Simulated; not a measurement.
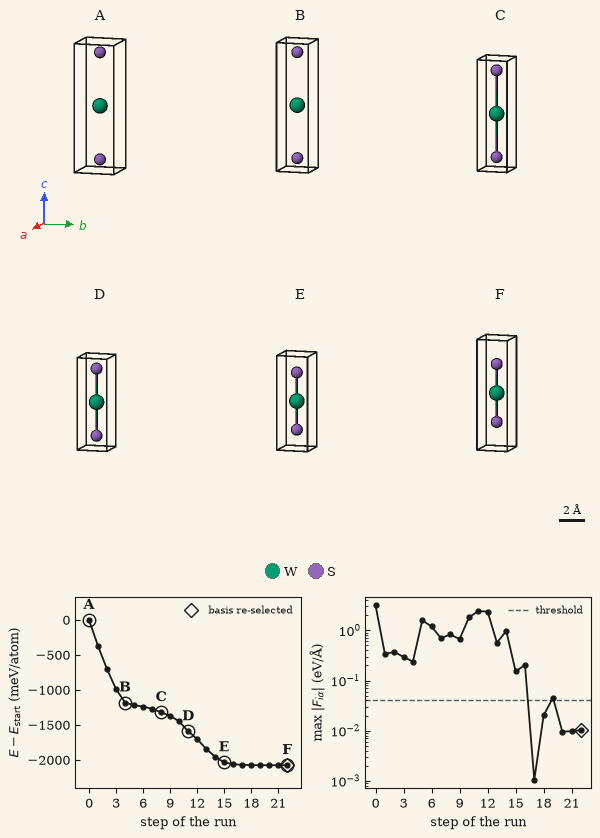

Frames of a relaxation of crystalline WS2 (a generated structure, set up in P4/mmm) (coarse preliminary run), marked on the history of the run. Style: ball-and-stick. Shown: the cell of the calculation, slightly off an axis.

All numbers below come from DFT PBE, scalar-relativistic, plane waves, PAW.

Input file:
```yaml
crystal:
  lattice:
    - [3.40621514, 0.0, 0.0]
    - [0.0, 3.40621514, 0.0]
    - [0.0, 0.0, 10.75728372]
  atoms:
    - { symbol: W, position: [0.5, 0.5, 0.5] }
    - { symbol: S, position: [0.5, 0.5, 0.91552355] }
    - { symbol: S, position: [0.5, 0.5, 0.08447645] }
basis:
  ecutwfc: 420
kpoints:
  mp_grid: { grid: [6, 6, 2] }
hamiltonian:
  xc: pbe
scf:
  occupations: { method: gaussian, width: 0.1 }
  lower_state_search: "off"
output:
  forces: true
  stress: true
  eigenvalues: true
relax:
  adjacent_minimum: "off"
  f_tol: 0.04
  max_steps: 70
  cell: { stress_tol: 0.4 }
```

Command:
```bash
dft run input.yaml --threads 1 --pin off --max-ram 2048MiB --backend cpu --events-out ev --progress --plain --runs-dir out
```

Q: What happens along the run?

A: The largest moves relative to the cell, 1.42 Å, are those of S2 and S3. S2 goes along −c. W stays in place. The drawn cell changes as follows: a = b 3.406 → 2.602 Å (−23.6 %), c 10.757 → 9.237 Å (−14.1 %); the volume changes by −49.9 %. Near-neighbour distances that change, for instance: S2–S3 1.817 → 4.399 Å, W1–S2 4.470 → 2.419 Å, S2–S2 3.406 → 2.602 Å, W1–W1 3.406 → 2.602 Å. New near contacts form: W1–S2 (4.47 → 2.42 Å), W1–S3 (4.47 → 2.42 Å). Near contacts open: S2–S3 (1.82 → 4.40 Å). The space group stays P4/mmm (No. 123). After 21 accepted moves (22 points after the start) the energy has fallen by 2074 meV per atom. The largest force component goes from 3.1 to 0.01 eV/Å. Pressure: −6.20 GPa at the start and 0.08 GPa at the end. The SCF was repeated once at an unchanged geometry on a basis and grid sized afresh for the cell, which shifted the energy by 0.6 meV per atom at most. Cost: 64 s on 1 thread of Arm Neoverse V1, on a shared host, peak memory 0.36 GiB. Energy changes below include the shifts from bases selected anew. From step 0 to 4: S atoms move most (0.04 Å), volume −35.3 %, energy −1179 meV per atom. From step 4 to 8: S atoms move most (0.20 Å), volume −23.9 %, energy −139 meV per atom. From step 8 to 11: S atoms move most (0.20 Å), volume −18.5 %, energy −272 meV per atom. From step 11 to 15: S atoms move most (0.48 Å), volume +8.9 %, energy −442 meV per atom. From step 15 to 22: S atoms move most (0.38 Å), volume +14.6 %, energy −40.7 meV per atom.

```tsv
step	E − E(0), meV/atom	largest force component, eV/Å	pressure, GPa	volume, Å³/atom	note
0	0.00	3.1352	-6.20	41.603	
1	-372.88	0.3365	-9.12	37.692	
2	-703.40	0.3725	-9.70	33.943	
3	-988.52	0.2949	-8.13	30.348	
4	-1179.42	0.2387	-3.78	26.923	
5	-1217.92	1.5803	3.62	23.622	
6	-1235.78	1.1961	0.63	23.804	
7	-1268.96	0.6984	-0.76	22.286	
8	-1318.57	0.8290	-0.20	20.497	
9	-1367.53	0.6668	1.59	18.943	
10	-1447.53	1.8110	0.82	18.028	
11	-1590.83	2.4213	3.86	16.701	
12	-1699.93	2.3709	12.84	15.527	
13	-1841.88	0.5676	9.59	15.985	
14	-1953.25	0.9744	0.52	17.434	
15	-2033.30	0.1520	0.98	18.182	
16	-2059.84	0.2043	0.13	18.632	
17	-2068.12	0.0011	1.05	19.060	
18	-2072.57	0.0201	0.49	19.722	
19	-2073.83	0.0458	0.19	20.241	
20	-2074.32	0.0096	0.10	20.502	
21	-2074.53	0.0098	0.09	20.843	
22	-2073.96	0.0103	0.08	20.843	same geometry, new basis
```
